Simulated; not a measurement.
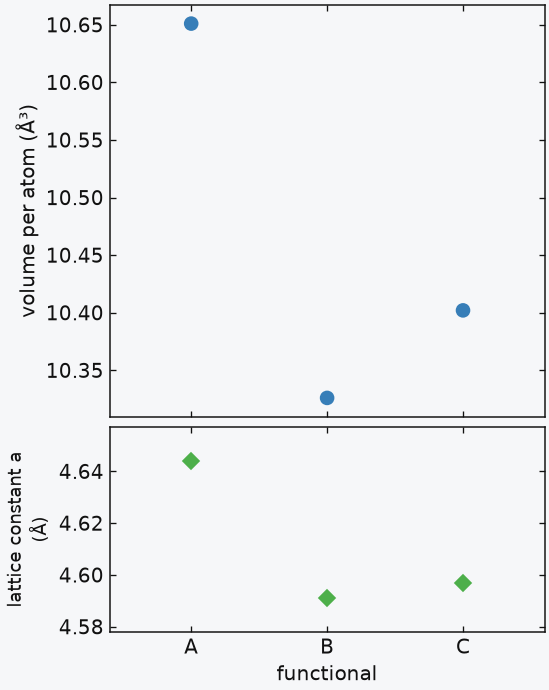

Plotted: volume per atom by functional, with the lattice constant a below, for TiO₂. The labels are replaced by letters. In alphabetical order the cases are: PBE; PBEsol; r2SCAN.

How it was computed, with an electronic-structure code: relaxed lattice of one prototype by several density functionals, zero stress, symmetry kept, spin-unpolarised plane waves.

prototype rutile host; atoms in cell 6; periodic directions 3.

### Which letter stands for which functional?

A: PBE (10.7 Å³); B: PBEsol (10.3 Å³); C: r2SCAN (10.4 Å³).

Run times: 3 timed runs behind this (inputs of 6 atoms) took 13 to 25 s of wall time each, on 2 threads of AMD EPYC 7R13 (Zen 3). The machines were shared with other jobs. The program was a development build.
